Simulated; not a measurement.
Input of the run:

```yaml
crystal:
  lattice:
    - [2.51206, -0.00423, 0.0]
    - [-1.25237, 2.17762, 0.0]
    - [0.0, 0.0, 23.9016]
  atoms:
    - { symbol: B, position: [0.99404, 0.99457, 0.31379] }
    - { symbol: "N", position: [0.66071, 0.32791, 0.31379] }
  periodic: [true, true, false]
kpoints:
  mp_grid: { grid: [12, 12, 1] }
  band_path:
    path:
      - [0.0, 0.0, 0.0]
      - [0.5, 0.0, 0.0]
      - [0.3333333333, 0.3333333333, 0.0]
      - [0.0, 0.0, 0.0]
      - [0.0, 0.0, 0.5]
      - [0.5, 0.0, 0.5]
      - [0.3333333333, 0.3333333333, 0.5]
      - [0.0, 0.0, 0.5]
    npoints: 10
scf:
  occupations: { method: fermi_dirac, width: 0.05 }
hamiltonian:
  xc: pbe
  pseudopotentials: { kind: all_electron, lapw: { basis_error: 0.002 } }
output:
  forces: true
  stress: true
  eigenvalues: true
  fatbands: true
  dos: { projected: true, de: 0.1, e_range: [-10, 10] }
  populations: true
```

System: BN (sheet), 2 atoms in the cell.

PBE, all-electron LAPW, no spin polarisation, no spin-orbit coupling, 12×12×1 k mesh in the self-consistent step.

What will the density of states look like?

There is a gap; over the k points computed it is 4.66 eV. By projected weight, the top eV of the valence band is N p (89 %); the bottom eV of the conduction band is B p (83 %).

The density of states comes from the program's own step for it, whose mesh and broadening can differ from those of the self-consistent step. LDA, GGA and most meta-GGA functionals understate gaps.

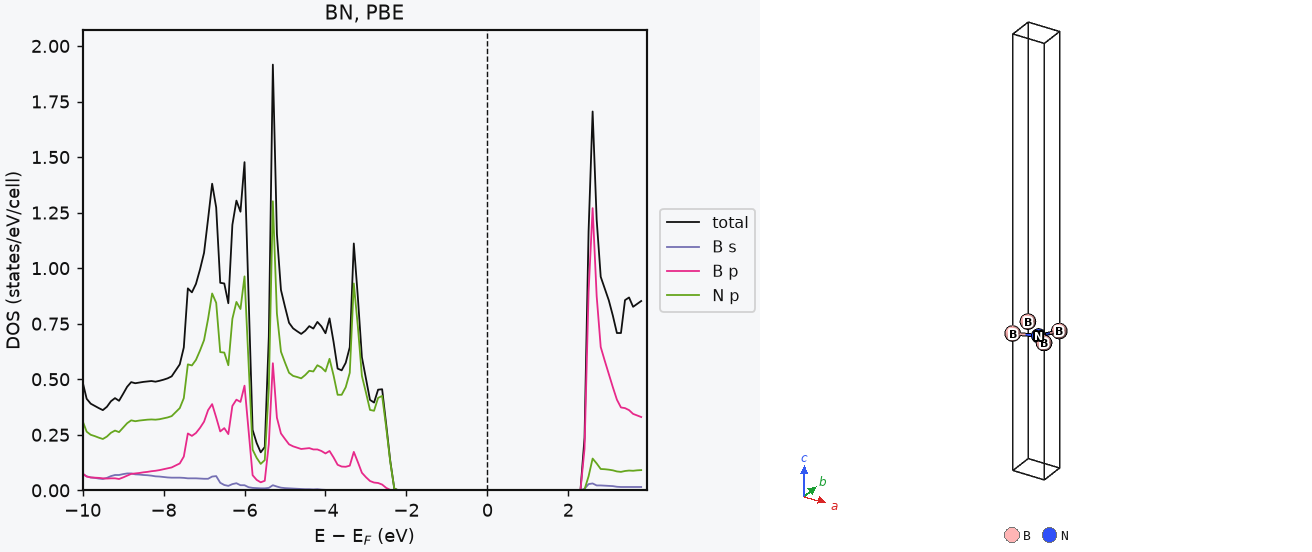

Density of states, beside the structure. Energies are counted from the Fermi level. The partial curves are projected on atomic shells.

Timing: the run behind this (2 atoms in its input) took 13 s (wall time) on 4 threads of Arm Neoverse V2, with a peak memory of 0.62 GiB. Launch command: `dft run input.yaml --threads 4 --pin off --max-ram 12288MiB --backend cpu --events-out ev --progress --plain --runs-dir out`. The host was shared, so the time is rough. The program was a development build.
